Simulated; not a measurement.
System: SeO₂ (space group Fm-3m).

Method: equation of state of a cubic crystal from periodic Kohn-Sham density functional theory without spin, third-order Birch-Murnaghan fit to the free energies; pressure corrected for the finite basis (development build).

```
                setting                   value
         structure type                fluorite
          atoms in cell                       3
     space group number                     225
       lattice centring  face-centred primitive
      occupation method             Fermi–Dirac
               datasets              soft-1 PAW
      density tolerance                1e-07 eV
                  bands                      18
   density cutoff ratio                       4
search for lower states                 default
```

Settings that differ: r2SCAN: wave cutoff 500 eV, k mesh 12×12×12, occupation width 0.1 eV; PBE: wave cutoff 420 eV, k mesh 19×19×19, occupation width 0.0612 eV.

What does the calculation give for the energy above the lowest point against volume, with one curve for each functional? The cases: r2SCAN; PBE.

The fitted equilibrium volumes, smallest first, are r2SCAN 10.71, PBE 11.02 Å³/atom. The fitted bulk moduli, smallest first, are PBE 166, r2SCAN 185 GPa.

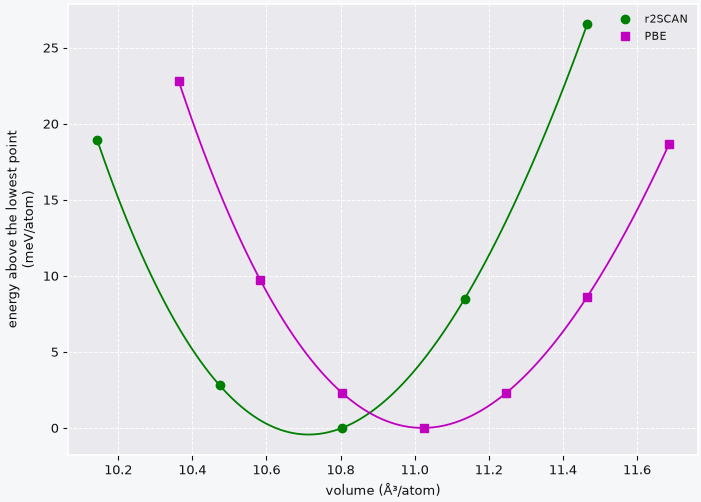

Keep in mind: cubic model structure, not the ambient form.
